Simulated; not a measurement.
A series of calculations on Li

## 1. Relaxation

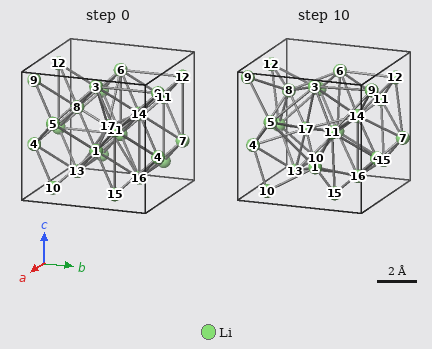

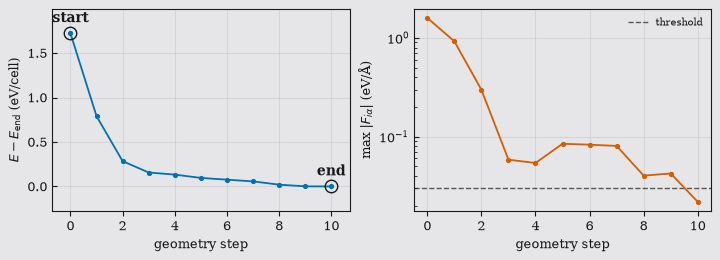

First and last geometry of a relaxation of a defect cell of composition Li, with the history of the run. A ball-and-stick model of the cell of the calculation, reduced to other axes (origin shifted), seen slightly off an axis. Lengths and directions refer to the drawn axes.

It is an interstitial Li in bcc Li. The run was meant to prepare an end point of a later path (interstitial hop) calculation, from a guessed geometry; whether the relaxed structure still is that end point isn't judged here.

Level of theory: DFT PBEsol, scalar-relativistic, plane waves, PAW.

Input
```yaml
crystal:
  lattice:
    - [6.98, 0.0, 0.0]
    - [0.0, 6.98, 0.0]
    - [0.0, 0.0, 6.98]
  atoms:
    - { symbol: Li, position: [0.0, 0.0, 0.0] }
    - { symbol: Li, position: [0.5, 0.0, 0.0] }
    - { symbol: Li, position: [0.0, 0.5, 0.0] }
    - { symbol: Li, position: [0.0, 0.0, 0.5] }
    - { symbol: Li, position: [0.25, 0.25, 0.25] }
    - { symbol: Li, position: [0.5, 0.5, 0.0] }
    - { symbol: Li, position: [0.5, 0.0, 0.5] }
    - { symbol: Li, position: [0.75, 0.25, 0.25] }
    - { symbol: Li, position: [0.0, 0.5, 0.5] }
    - { symbol: Li, position: [0.25, 0.75, 0.25] }
    - { symbol: Li, position: [0.25, 0.25, 0.75] }
    - { symbol: Li, position: [0.5, 0.5, 0.5] }
    - { symbol: Li, position: [0.75, 0.75, 0.25] }
    - { symbol: Li, position: [0.75, 0.25, 0.75] }
    - { symbol: Li, position: [0.25, 0.75, 0.75] }
    - { symbol: Li, position: [0.75, 0.75, 0.75] }
    - { symbol: Li, position: [0.7532283, 0.1277657, 0.0020409] }
basis:
  ecutwfc: 420.0
kpoints:
  mp_grid: { grid: [3, 3, 3] }
hamiltonian:
  xc: pbesol
scf:
  occupations: { method: gaussian, width: 0.15 }
  lower_state_search: "off"
relax:
  f_tol: 0.03
  max_steps: 60
  adjacent_minimum: "off"
output:
  write_density: true
  write_potential: true
  elf: true
  volumetric_format: npy
```

Launched with:
```bash
dft run input.yaml --threads 2 --pin off --max-ram 5120MiB --backend cpu --events-out ev --progress --plain --runs-dir out
```

Did the run converge, and what did it change?

Answer. It converged. Li17 moves most: 1.03 Å along [1 −1 0]. The cell doesn't change. Near-neighbour distances that change, for instance: Li1–Li8 3.022 → 4.817 Å, Li4–Li17 3.980 → 2.926 Å, Li5–Li17 3.968 → 2.928 Å, Li14–Li17 1.955 → 2.817 Å. Bond angles that change, for instance: Li1–Li17–Li8 102.7° → 169.3°, Li3–Li17–Li13 134.7° → 177.8°, Li10–Li1–Li17 140.7° → 103.8°. After 10 geometry steps the energy has fallen by 1.723 eV per cell of the calculation. The largest force component goes from 1.6 to 0.022 eV/Å. Cost: 90 s on 2 threads of Arm Neoverse V1, with other jobs on the host, peak memory 0.56 GiB.

Limits of the set-up: the periodic images lie only 7.0 Å apart, so the values are limited by the cell's size.

## 2. Relaxation

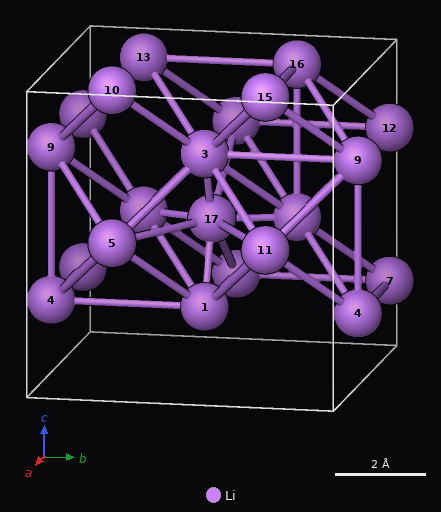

This is the input geometry for a relaxation of a defect cell of composition Li. A ball-and-stick model of the cell of the calculation, reduced to other axes (origin shifted), seen slightly off an axis. Lengths and directions refer to the drawn axes.

It is an interstitial Li in bcc Li. The run was meant to prepare an end point of a later path (interstitial hop) calculation, from a guessed geometry; whether the relaxed structure still is that end point isn't judged here.

All numbers below come from an electronic-structure code, DFT PBEsol, scalar-relativistic, plane waves, PAW.

The input:
```yaml
crystal:
  lattice:
    - [6.98, 0.0, 0.0]
    - [0.0, 6.98, 0.0]
    - [0.0, 0.0, 6.98]
  atoms:
    - { symbol: Li, position: [0.0, 0.0, 0.0] }
    - { symbol: Li, position: [0.5, 0.0, 0.0] }
    - { symbol: Li, position: [0.0, 0.5, 0.0] }
    - { symbol: Li, position: [0.0, 0.0, 0.5] }
    - { symbol: Li, position: [0.25, 0.25, 0.25] }
    - { symbol: Li, position: [0.5, 0.5, 0.0] }
    - { symbol: Li, position: [0.5, 0.0, 0.5] }
    - { symbol: Li, position: [0.75, 0.25, 0.25] }
    - { symbol: Li, position: [0.0, 0.5, 0.5] }
    - { symbol: Li, position: [0.25, 0.75, 0.25] }
    - { symbol: Li, position: [0.25, 0.25, 0.75] }
    - { symbol: Li, position: [0.5, 0.5, 0.5] }
    - { symbol: Li, position: [0.75, 0.75, 0.25] }
    - { symbol: Li, position: [0.75, 0.25, 0.75] }
    - { symbol: Li, position: [0.25, 0.75, 0.75] }
    - { symbol: Li, position: [0.75, 0.75, 0.75] }
    - { symbol: Li, position: [0.87657277, 0.26127849, 0.00212616] }
basis:
  ecutwfc: 420.0
kpoints:
  mp_grid: { grid: [3, 3, 3] }
hamiltonian:
  xc: pbesol
scf:
  occupations: { method: gaussian, width: 0.15 }
  lower_state_search: "off"
relax:
  f_tol: 0.03
  max_steps: 60
  adjacent_minimum: "off"
```

Launched with:
```bash
dft run input.yaml --threads 2 --pin off --max-ram 5120MiB --backend cpu --events-out ev --progress --plain --runs-dir out
```

Where does the relaxation end?

Answer. Over 11 accepted moves (12 points after the start) the energy falls by 1.731 eV per cell of the calculation. The largest force component goes from 1.8 to 0.013 eV/Å. 1 step only repeated the SCF at the same geometry. The largest move is that of Li17, 1.03 Å along [0 −1 1]. The lattice vectors keep their values. Among the contacts that change: Li3–Li8 3.022 → 4.845 Å, Li9–Li17 3.949 → 2.908 Å, Li13–Li17 3.926 → 2.897 Å, Li14–Li17 1.971 → 2.830 Å. Among the angles between lasting bonds that change: Li3–Li17–Li8 104.6° → 172.8°, Li5–Li17–Li6 136.0° → 179.1°, Li10–Li3–Li17 140.7° → 100.5°.

Final geometry:

```xyz
17
Lattice="6.9800 0.0000 0.0000 0.0000 6.9800 0.0000 0.0000 0.0000 6.9800" Properties=species:S:1:pos:R:3 pbc="T T T"
Li    6.8622    6.8786    0.0060
Li    3.5433    6.8516    6.8299
Li    0.7682    3.9123    6.5932
Li    6.7932    0.0746    3.2611
Li    1.7495    1.6247    1.6781
Li    3.4952    3.4719    6.8658
Li    3.6399    6.6551    3.7790
Li    4.4750    1.3729    2.1261
Li    0.0454    3.4204    3.3824
Li    1.8573    5.3422    1.7848
Li    1.7136    1.5868    5.1636
Li    3.3564    3.5156    3.6000
Li    5.2169    5.1114    1.7242
Li    5.3180    1.7526    5.1456
Li    1.5832    5.5455    4.8730
Li    5.4215    4.9964    5.2565
Li    6.1196    2.5313    0.7655
```

The end point in the same view:

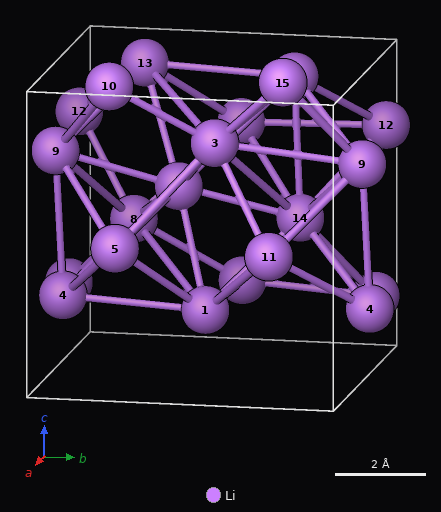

Limits of the set-up: the periodic images lie only 7.0 Å apart, so the values are limited by the cell's size.

## 3. Path

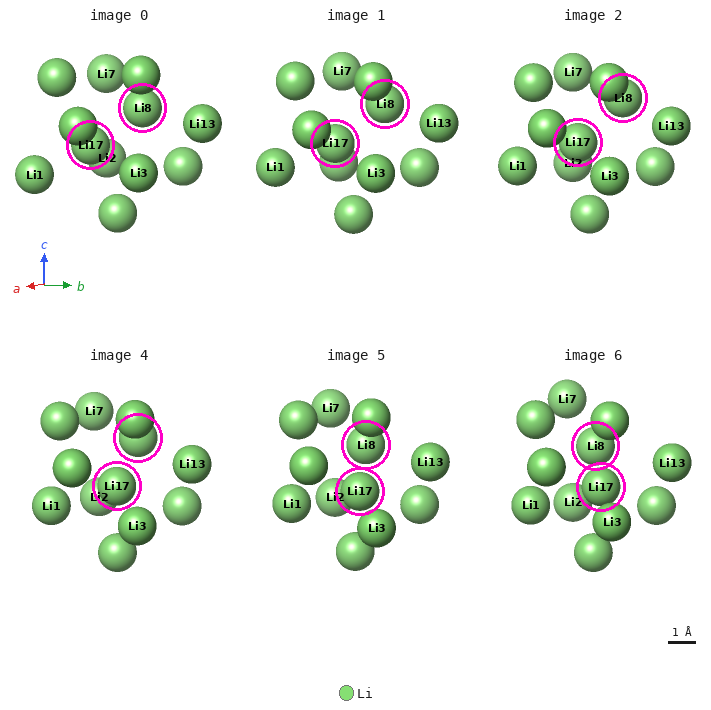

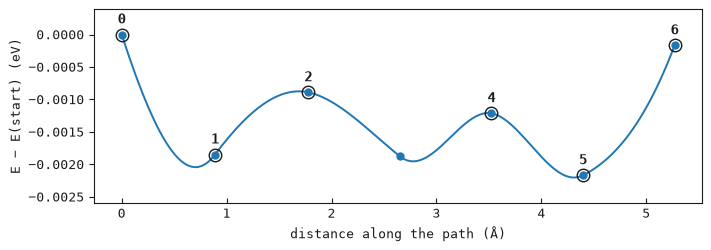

A search for the minimum-energy path of Li with an interstitial Li (17 atoms in the cell) by the nudged elastic band. Images are numbered from 0 (start) to 6 (end). Style: spheres-only. Shown: the atoms within 3.8 Å of the middle of the path, from a free direction. The atoms that move most are ringed.

Level of theory: DFT PBEsol, scalar-relativistic, plane waves, PAW.

Input
```yaml
crystal:
  lattice:
    - [6.98, 0.0, 0.0]
    - [0.0, 6.98, 0.0]
    - [0.0, 0.0, 6.98]
  atoms:
    - { symbol: Li, position: [0.05957828, -0.10953306, -0.04822245] }
    - { symbol: Li, position: [0.48210229, 0.01648777, 0.00107015] }
    - { symbol: Li, position: [-0.00643404, 0.499794, -0.01804628] }
    - { symbol: Li, position: [-0.00637808, -0.00763437, 0.47969916] }
    - { symbol: Li, position: [0.23012323, 0.25666635, 0.24519897] }
    - { symbol: Li, position: [0.48510108, 0.49189418, -0.02207818] }
    - { symbol: Li, position: [0.50645565, 0.02717716, 0.46414961] }
    - { symbol: Li, position: [0.69957499, 0.36014572, 0.3068115] }
    - { symbol: Li, position: [0.00510485, 0.52132995, 0.51742471] }
    - { symbol: Li, position: [0.26939924, 0.72867989, 0.2568222] }
    - { symbol: Li, position: [0.21363275, 0.22293583, 0.75432342] }
    - { symbol: Li, position: [0.45319366, 0.47646959, 0.54509537] }
    - { symbol: Li, position: [0.73130982, 0.75033914, 0.24171433] }
    - { symbol: Li, position: [0.75167308, 0.23487742, 0.73237654] }
    - { symbol: Li, position: [0.29368613, 0.77417626, 0.70143575] }
    - { symbol: Li, position: [0.72833408, 0.75890946, 0.73799119] }
    - { symbol: Li, position: [0.85677129, 0.1250504, 0.1062749] }
basis:
  ecutwfc: 420.0
kpoints:
  mp_grid: { grid: [3, 3, 3] }
hamiltonian:
  xc: pbesol
scf:
  occupations: { method: gaussian, width: 0.15 }
  lower_state_search: "off"
neb:
  images: 5
  f_tol: 0.05
  initial_path: idpp
  max_iterations: 72
  final_atoms:
    - { symbol: Li, position: [-0.01687343, -0.01452683, 0.00085362] }
    - { symbol: Li, position: [0.50763475, -0.01839546, -0.021505] }
    - { symbol: Li, position: [0.11005924, 0.56049958, -0.05541116] }
    - { symbol: Li, position: [-0.02676932, 0.01068094, 0.46720106] }
    - { symbol: Li, position: [0.25064051, 0.2327709, 0.24041184] }
    - { symbol: Li, position: [0.5007513, 0.49740504, -0.01636021] }
    - { symbol: Li, position: [0.52148179, -0.04654254, 0.54140375] }
    - { symbol: Li, position: [0.6411175, 0.1966884, 0.30460226] }
    - { symbol: Li, position: [0.00649799, 0.49002369, 0.48458932] }
    - { symbol: Li, position: [0.26608827, 0.76535886, 0.25570148] }
    - { symbol: Li, position: [0.24550689, 0.22732813, 0.73977381] }
    - { symbol: Li, position: [0.48086371, 0.50366308, 0.51576529] }
    - { symbol: Li, position: [0.74740904, 0.73229375, 0.24701358] }
    - { symbol: Li, position: [0.76189048, 0.25108433, 0.73719116] }
    - { symbol: Li, position: [0.22681895, 0.79448029, 0.69814196] }
    - { symbol: Li, position: [0.77671938, 0.71581296, 0.7530785] }
    - { symbol: Li, position: [0.87673573, 0.36265338, 0.10967489] }
  order_check: true
```

Launched with:
```bash
dft run input.yaml --threads 2 --pin off --max-ram 5120MiB --backend cpu --events-out ev --progress --plain --runs-dir out
```

Question: Read off the barrier and say what moves.

Answer: A Li atom travels furthest, 1.66 Å from end to end, along +b, on a path that bends up to 0.32 Å away from the straight line. It doesn't move alone: Li (0.92 Å), Li (0.95 Å), Li (1.21 Å) move with it. There is no barrier: the inner images dip to −0.002 eV relative to the start, below both ends (the end lies at 0.000 eV), so the ends aren't minima along this motion. The band converged in 16 iterations. The largest component of the band force went from 0.26 to 0.0057 eV/Å.

Limits of the set-up: the periodic images lie only 7.0 Å apart, so the values are limited by the cell's size.

The run took 15 min on 2 threads of Arm Neoverse V1, with other jobs on the host, peak memory 1.3 GiB.
